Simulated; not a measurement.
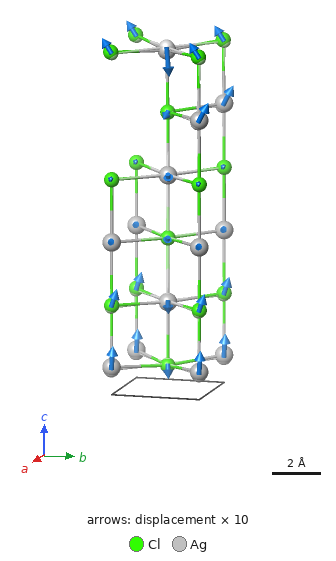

A relaxation of a slab of composition Cl6Ag6. The starting structure is drawn faded, the final one solid; blue arrows show the displacements, magnified 10 times.

Style: ball-and-stick. Shown: the cell of the calculation, outlined in the plane, without the vacuum, slightly off an axis.

All numbers below come from an electronic-structure code, DFT, PBEsol, PAW, plane waves.

Input file:
```yaml
crystal:
  lattice:
    - [2.723874, 2.723874, 0.000000]
    - [-2.723874, 2.723874, 0.000000]
    - [0.000000, 0.000000, 26.619372]
  atoms:
    - { symbol: Cl, position: [0.494348, 0.495781, 0.243845] }
    - { symbol: Cl, position: [0.504871, 0.503192, 0.449325] }
    - { symbol: Cl, position: [0.495267, 0.502855, 0.653332] }
    - { symbol: Cl, position: [0.000770, 0.993207, 0.345601] }
    - { symbol: Cl, position: [0.003664, 0.005024, 0.552265] }
    - { symbol: Cl, position: [0.005463, 0.002034, 0.756775] }
    - { symbol: Ag, position: [0.996611, 0.995547, 0.244541] }
    - { symbol: Ag, position: [0.992730, 0.000635, 0.450430] }
    - { symbol: Ag, position: [0.003082, 0.987743, 0.653169] }
    - { symbol: Ag, position: [0.501121, 0.499159, 0.346541] }
    - { symbol: Ag, position: [0.511201, 0.500912, 0.551332] }
    - { symbol: Ag, position: [0.504700, 0.485889, 0.757037] }
kpoints:
  mp_grid: { grid: [6, 6, 1] }
hamiltonian:
  xc: pbesol
scf:
  occupations: { method: fermi_dirac, width: 0.01 }
relax:
  f_tol: 0.03
  max_steps: 80
  escape_saddle: false
  adjacent_minimum: "off"
output:
  forces: true
  eigenvalues: true
  populations: true
```

Launched with:
```bash
dft run in.yaml --threads 8 --pin off --max-ram 118750MiB --runs-dir r --events-out ev --progress --plain --backend cuda --devices 0,
```

Q: Which element moves most?

A: Silver: up to 0.13 Å, against 0.08 Å for chlorine.

Q: Describe the change and its energy.

A: After 3 geometry steps the energy has fallen by 49.8 meV per cell of the calculation. Largest force component: 0.23 eV/Å at the start, 0.01 eV/Å at the end. The atom that moves furthest relative to the structure's centre is Ag12 (0.13 Å along the normal (−c)). Largest moves by element: Ag 0.13 Å, Cl 0.08 Å. The cell doesn't change. Some distances before and after: Cl3–Ag12 2.762 → 2.664 Å, Cl5–Ag9 2.687 → 2.766 Å, Cl4–Ag8 2.791 → 2.722 Å, Cl3–Ag9 2.662 → 2.727 Å. Among the angles between lasting bonds that change: Cl1–Ag7–Cl1 179.2° → 172.2°, Ag7–Cl1–Ag7 179.2° → 172.2°, Ag12–Cl6–Ag12 178.2° → 172.1°.

Cost: the PBEsol relaxation behind this (12 atoms in its input) needed 6.8 s on one NVIDIA GB300 GPU, with 8 threads of Arm Neoverse V2. The host was shared, and the program was a development build.
